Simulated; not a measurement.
```
CELL_PARAMETERS angstrom
3.58959 0.00000 0.00000
-1.79480 3.10868 0.00000
0.00000 0.00000 5.69066
ATOMIC_POSITIONS crystal
Zn 0.00000 0.00000 0.00000
Zn 0.00000 0.00000 0.50000
S 0.33333 0.66667 0.25000
S 0.66667 0.33333 0.75000
```

Space group P6₃/mmc; started from the NiAs prototype, which need not be the ambient phase; changed on purpose from its base cell (uniaxial z strain -3.2%); computed pressure about 6 GPa in this cell.

Level of theory: DFT, PBE, plane waves, PAW.

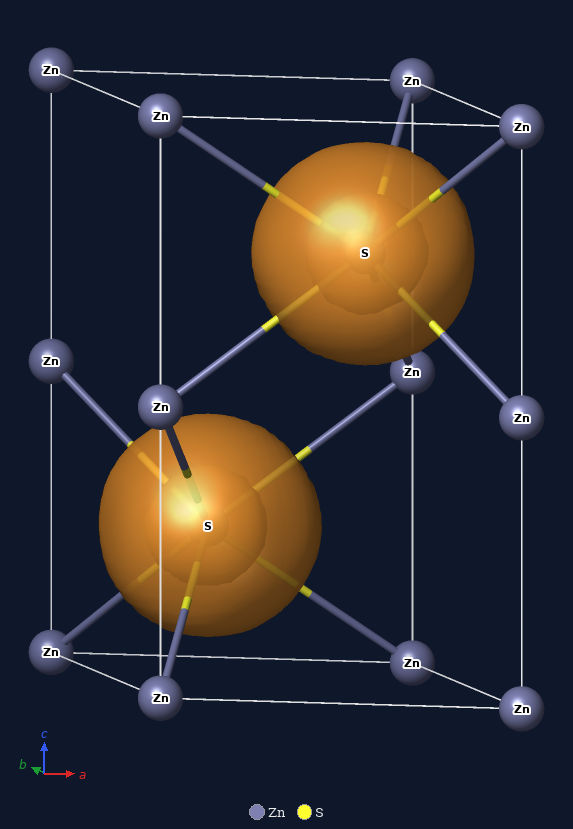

ZnS. Isosurface of the ELF at 0.75 (orange), seen slightly off an axis. Core shells and regions of very low density are left out. Sticks mark near contacts.

In a PAW calculation such maps are meaningful between the atoms, not at the nuclei.

### Describe the localisation domains.

The surface consists of two regions wrapped around S (the valence shell of each), counted in one cell of 4 atoms. Any copies at cell faces, edges or corners count once.

Values along some short contacts:
Zn–S (2.51 Å): the ELF peaks at about 0.85 in the valence shell of S, 0.8 Å from its nucleus, and is about 0.45 at the midpoint.

### Does the calculation make it a metal, or give it a gap?

It is gapped, with a Kohn–Sham gap of 0.53 eV on the k-point mesh, an upper bound to the gap of this method.

Timing: the PBE single point behind this (4 atoms in its input) took 0.92 s of wall time on 4 threads (processor not recorded). Launch command: `dft run input.yaml --threads 4 --pin off --max-ram 3686MiB --backend cpu --events-out ev --progress --plain --runs-dir out`. The program was a development build.
